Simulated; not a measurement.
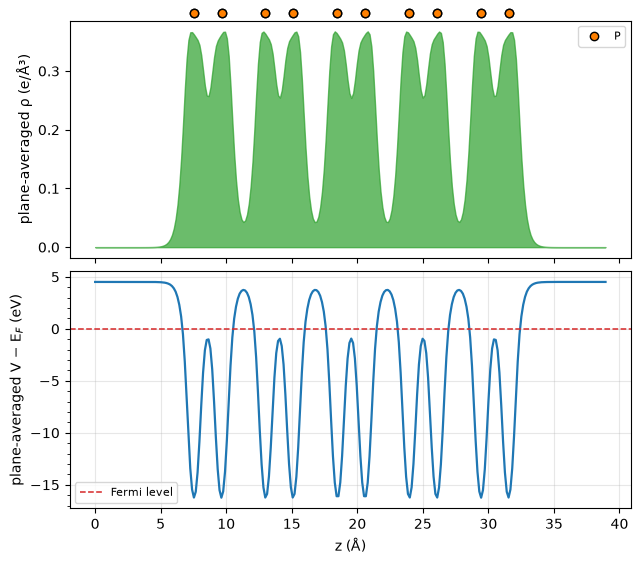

*P (slab). Plane average of the electrostatic potential energy of an electron and of the valence electron density across the slab. Circles mark the heights of the atoms.*

Theory: DFT r2SCAN, scalar-relativistic, plane waves, PAW.

**How far above the Fermi level of the calculation is the vacuum level?**

4.5 eV.

**How thick is the slab, and how wide the vacuum?**

The outermost nuclei are 24.0 Å apart, in 10 atomic planes; the rest of the cell's height, 15.1 Å, is vacuum.

Time and hardware: the r2SCAN relaxation behind this (20 atoms in its input) took 78 s of wall time on 8 threads of Intel Xeon 6975P-C (Granite Rapids), with a peak memory of 4.4 GiB. The host was shared, and the program was a development build.
